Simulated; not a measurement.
System: YbPd.

Input

```
crystal:
  lattice:
    - [3.3481824051, 0.0, 0.0]
    - [0.0, 3.4280561125, 0.0]
    - [0.0, 0.0, 3.4280561125]
  atoms:
    - { symbol: Yb, position: [0.0477184821, 0.0, 0.0] }
    - { symbol: Pd, position: [0.4224050041, 0.5, 0.5] }
basis:
  ecutwfc: 420
kpoints:
  mp_grid: { grid: [14, 14, 14] }
hamiltonian:
  xc: pbesol
scf:
  occupations: { method: gaussian, width: 0.15 }
output:
  forces: true
  stress: true
  eigenvalues: true
  write_density: true
  write_potential: true
  elf: true
  volumetric_format: npy
```

Launched as:

```sh
dft run input.yaml --threads 2 --pin off --max-ram 5120MiB --backend cpu --events-out ev --progress --plain --runs-dir out
```

Below, planes, directions and counts refer to the conventional cell (a = 3.43 Å, b = 3.43 Å, c = 3.35 Å, α = 90.00°, β = 90.00°, γ = 90.00°).

Space group P4mm; a generated structure, not necessarily the stable one; built by placing these elements on a known structure type; changed on purpose from its base cell (mode 4 frozen in at -0.266 Å, normal strain along x -0.0233); not relaxed (largest force 1.5 eV/Å); computed pressure about 6 GPa in this cell; computed without spin polarisation; no Hubbard U on the f states and no spin–orbit coupling.

Computed with an electronic-structure code, DFT PBEsol, scalar-relativistic, plane waves, PAW.

### What can the converged valence pseudo-density and electron localisation function tell about the bonding?

Yb–Pd (2.73 Å): the density is about 0.3 e/Å³ at the midpoint; the ELF is about 0.15 at the midpoint: no shared electron pair shows on this line.

### Does the calculation give a band gap?

It has no gap at the Fermi level at this level of theory.

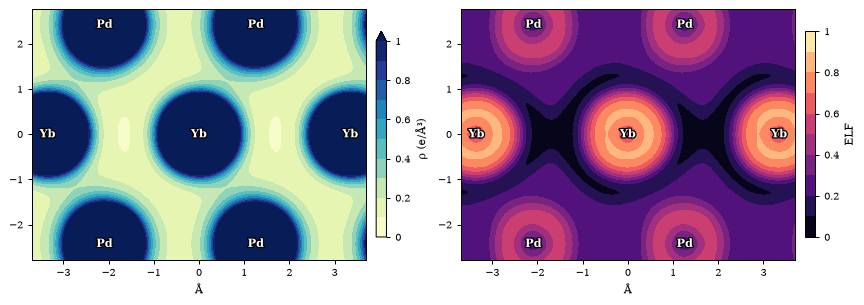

Computed valence pseudo-density and electron localisation function on the (11̄0) plane of the conventional cell, in this order. 

Cost: the PBEsol single point behind this (2 atoms in its input) took 22 s of wall time on 2 threads of Arm Neoverse V1, with a peak memory of 0.55 GiB. The host was shared with other jobs. The program was a development build.
